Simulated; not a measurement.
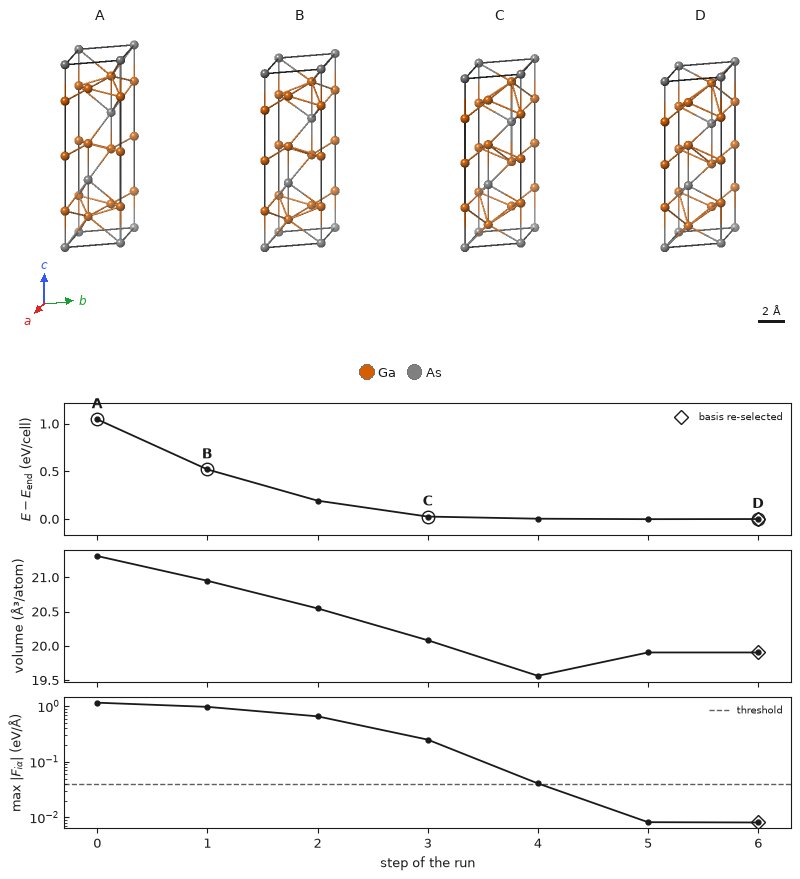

Frames of a relaxation of a crystal of Ga3As (a generated structure, set up in R-3m) (coarse preliminary run), marked on the history of the run. The picture is a ball-and-stick view of the conventional cell (3 times the calculation's cell), seen slightly off an axis. Lengths and directions refer to the drawn axes.

All numbers below come from an electronic-structure code, DFT PBE, scalar-relativistic, plane waves, PAW.

Input file:
```yaml
crystal:
  lattice:
    - [2.2375143, 1.29182948, 4.91525694]
    - [-2.2375143, 1.29182948, 4.91525694]
    - [0.0, -2.58365896, 4.91525694]
  atoms:
    - { symbol: Ga, position: [0.19915588, 0.19915588, 0.19915588] }
    - { symbol: Ga, position: [0.80084412, 0.80084412, 0.80084412] }
    - { symbol: Ga, position: [0.5, 0.5, 0.5] }
    - { symbol: As, position: [0.0, 0.0, 0.0] }
basis:
  ecutwfc: 420
kpoints:
  mp_grid: { grid: [6, 6, 6] }
hamiltonian:
  xc: pbe
scf:
  occupations: { method: gaussian, width: 0.1 }
  lower_state_search: "off"
output:
  forces: true
  stress: true
  eigenvalues: true
relax:
  adjacent_minimum: "off"
  f_tol: 0.04
  max_steps: 70
  cell: { stress_tol: 0.4 }
```

Command:
```bash
dft run input.yaml --threads 1 --pin off --max-ram 2560MiB --backend cpu --events-out ev --progress --plain --runs-dir out
```

### What happens along the run?

The energy falls by 1.046 eV per cell of the calculation in 5 accepted moves (6 points after the start). Largest force component: 1.2 eV/Å at the start, 0.0081 eV/Å at the end. The pressure goes from 1.75 to −0.02 GPa. The SCF was repeated once at an unchanged geometry on a basis and grid sized afresh for the cell, which shifted the energy by 1.3 meV per cell of the calculation at most. The largest moves relative to the cell, 0.58 Å, are those of Ga1 and Ga2. Ga1 goes along +c. As stays in place. The drawn cell changes as follows: a = b 4.475 → 4.536 Å (+1.4 %), c 14.746 → 13.404 Å (−9.1 %); the volume changes by −6.6 %. Some distances before and after: Ga1–Ga2 2.756 → 3.317 Å, Ga1–As4 3.254 → 2.887 Å, Ga1–As4 (another image) 2.937 → 3.252 Å, Ga1–Ga3 2.628 → 2.810 Å. Among the angles between lasting bonds that change: Ga3–Ga1–Ga3 116.8° → 107.6°, Ga1–Ga3–Ga2 63.2° → 72.4°. The space group stays R-3m (No. 166). Cost: 51 s on 1 thread of Intel(R) Xeon(R) Platinum 8259CL CPU @ 2.50GHz (Skylake/Cascade Lake) (shared host), peak memory 0.49 GiB. Energy changes below include the shifts from bases selected anew. From step 0 to 1: Ga atoms move most (0.16 Å), volume −1.7 %, energy −0.526 eV per cell of the calculation. From step 1 to 3: Ga atoms move most (0.36 Å), volume −4.1 %, energy −0.495 eV per cell of the calculation. From step 3 to 6: Ga atoms move most (0.08 Å), volume −0.9 %, energy −25.8 meV per cell of the calculation.

```json
{"step": "0", "E − E(0), meV/atom": "0.00", "largest force component, eV/Å": "1.1587", "pressure, GPa": "1.75", "volume, Å³/atom": "21.311", "note": ""}
{"step": "1", "E − E(0), meV/atom": "-131.39", "largest force component, eV/Å": "0.9749", "pressure, GPa": "0.35", "volume, Å³/atom": "20.950", "note": ""}
{"step": "2", "E − E(0), meV/atom": "-213.29", "largest force component, eV/Å": "0.6587", "pressure, GPa": "-0.38", "volume, Å³/atom": "20.547", "note": ""}
{"step": "3", "E − E(0), meV/atom": "-255.03", "largest force component, eV/Å": "0.2509", "pressure, GPa": "-0.26", "volume, Å³/atom": "20.083", "note": ""}
{"step": "4", "E − E(0), meV/atom": "-260.63", "largest force component, eV/Å": "0.0409", "pressure, GPa": "0.85", "volume, Å³/atom": "19.564", "note": ""}
{"step": "5", "E − E(0), meV/atom": "-261.83", "largest force component, eV/Å": "0.0082", "pressure, GPa": "-0.01", "volume, Å³/atom": "19.905", "note": ""}
{"step": "6", "E − E(0), meV/atom": "-261.49", "largest force component, eV/Å": "0.0081", "pressure, GPa": "-0.02", "volume, Å³/atom": "19.905", "note": "same geometry, new basis"}
```
